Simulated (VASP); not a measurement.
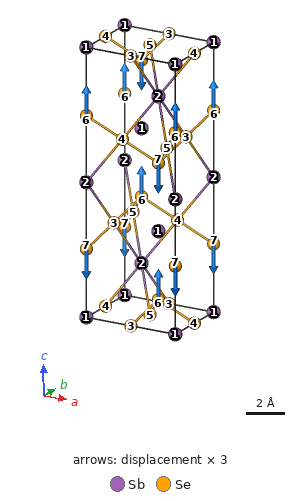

This is a relaxation of solid Sb2Se5 (a generated structure, set up in R-3m). The starting structure is drawn; blue arrows show the displacements (the part carried along by the change of the cell is left out), magnified 3 times.

The picture is a ball-and-stick view of the conventional cell (3 times the calculation's cell), seen slightly off an axis. Lengths and directions refer to the drawn axes.

The run lets cell and atoms move.

The calculation used Kohn-Sham DFT of a periodic cell, PBE, VASP PAW PBE potentials, recommended (VASP).

Input file:
```
PREC = Normal
ENCUT = 520
EDIFF = 1E-4
ISMEAR = 0
SIGMA = 0.15
LREAL = F
LASPH = T
NELM = 60
ALGO = Fast
ISIF = 3
LWAVE = F
LCHARG = F
GGA = PE
IBRION = 2
NSW = 24
EDIFFG = -0.08
```

Command:
```bash
cat potpaw_PBE.64/Sb/POTCAR potpaw_PBE.64/Se/POTCAR > POTCAR
mpirun -np 1 vasp_std > vasp.out
```

> Atoms of which element are displaced furthest, and by how much?

Selenium: up to 0.56 Å, against 0.00 Å for antimony.

> What happened in the run?

The largest moves relative to the cell, 0.56 Å, are those of Se6 and Se7. Se6 goes along +c. Sb stays in place. The volume changes by −5.2 %, with a = b 6.979 → 7.251 Å (+3.9 %), c 14.667 → 12.884 Å (−12.2 %). Near-neighbour distances that change, for instance: Sb1–Se6 3.708 → 2.698 Å, Se3–Se6 2.335 → 2.633 Å, Sb2–Se3 3.168 → 2.999 Å. New near contacts form: Sb1–Se6 (3.71 → 2.70 Å), Sb1–Se7 (3.71 → 2.70 Å). Bond angles that change, for instance: Se3–Se7–Se4 96.7° → 87.0°, Se3–Sb2–Se4 113.2° → 105.6°, Se3–Sb2–Se4 66.8° → 74.4°. The space group stays R-3m (No. 166). Over 15 geometry steps the energy falls by 3.349 eV per cell of the calculation. Largest force component: 4.3 eV/Å at the start, 0.016 eV/Å at the end. Pressure: 6.77 GPa at the start and 0.05 GPa at the end.

The PBE cell relaxation behind this (7 atoms in its input) took 2.9 min of wall time on one MPI rank of Intel Xeon Platinum 8488C (Sapphire Rapids). The host was shared with other jobs.
